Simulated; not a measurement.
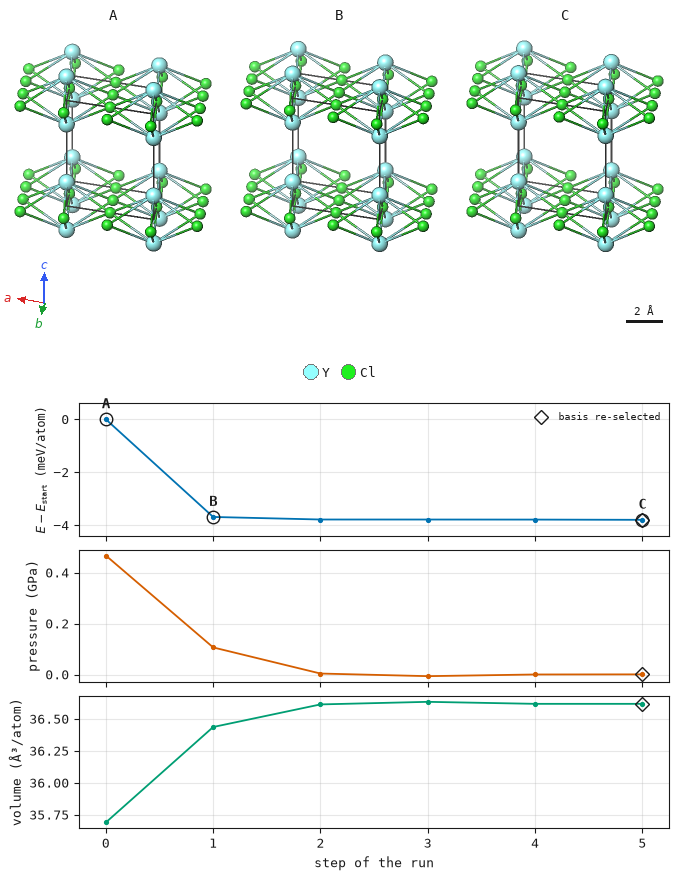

Frames of a relaxation of a crystal of Y₂Cl₃ (a generated structure, set up in P6/mmm), marked on the history of the run. A ball-and-stick model of the cell of the calculation, seen from a free direction.

The calculation used DFT PBE, scalar-relativistic, plane waves, PAW.

Input file:
```yaml
crystal:
  lattice:
    - [5.8230853133, 0.0, 0.0]
    - [-2.9115426567, 5.0429398097, 0.0]
    - [0.0, 0.0, 6.0768924925]
  atoms:
    - { symbol: "Y", position: [0.0, 0.0, 0.7748894749] }
    - { symbol: "Y", position: [0.0, 0.0, 0.2251105251] }
    - { symbol: Cl, position: [0.5, 0.0, 0.0] }
    - { symbol: Cl, position: [0.0, 0.5, 0.0] }
    - { symbol: Cl, position: [0.5, 0.5, 0.0] }
basis:
  ecutwfc: 420
kpoints:
  mp_grid: { grid: [6, 6, 6] }
hamiltonian:
  xc: pbe
scf:
  occupations: { method: gaussian, width: 0.1 }
output:
  forces: true
  stress: true
  eigenvalues: true
  write_density: true
  write_potential: true
  elf: true
  volumetric_format: npy
relax:
  adjacent_minimum: "off"
  f_tol: 0.01
  max_steps: 80
  cell: { stress_tol: 0.05 }
```

Run as
```bash
dft run input.yaml --threads 1 --pin off --max-ram 2048MiB --backend cpu --events-out ev --progress --plain --runs-dir out
```

**Describe the path.**

The energy falls by 3.8 meV per atom in 4 accepted moves (5 points after the start). The largest force component goes from 0.2 to 0.0015 eV/Å. Pressure: 0.47 GPa at the start and 0.00 GPa at the end. The SCF was repeated once at an unchanged geometry on a basis and grid sized afresh for the cell, which shifted the energy by less than 0.05 meV per atom at most. No atom moves by more than 0.005 Å relative to the cell. The drawn cell changes as follows: a = b 5.823 → 5.825 Å (0.0 %), c 6.077 → 6.231 Å (+2.5 %); the volume changes by +2.6 %. Among the contacts that change: Y1–Y2 3.341 → 3.420 Å, Y1–Y2 (another image) 2.736 → 2.811 Å, Y1–Cl3 3.217 → 3.234 Å. The space group stays P6/mmm (No. 191). Energy changes below include the shifts from bases selected anew. From step 0 to 1: volume +2.1 %, energy −3.7 meV per atom. From step 1 to 5: volume +0.5 %, energy −0.1 meV per atom.

Limits of the set-up: an odd number of electrons was run without spin polarisation, which fails if the electron would localise.

Cost: the PBE cell relaxation behind this (5 atoms in its input) needed 50 s on one thread of Arm Neoverse V1, with a peak memory of 0.45 GiB. The host was shared, so the time is rough. The program was a development build.
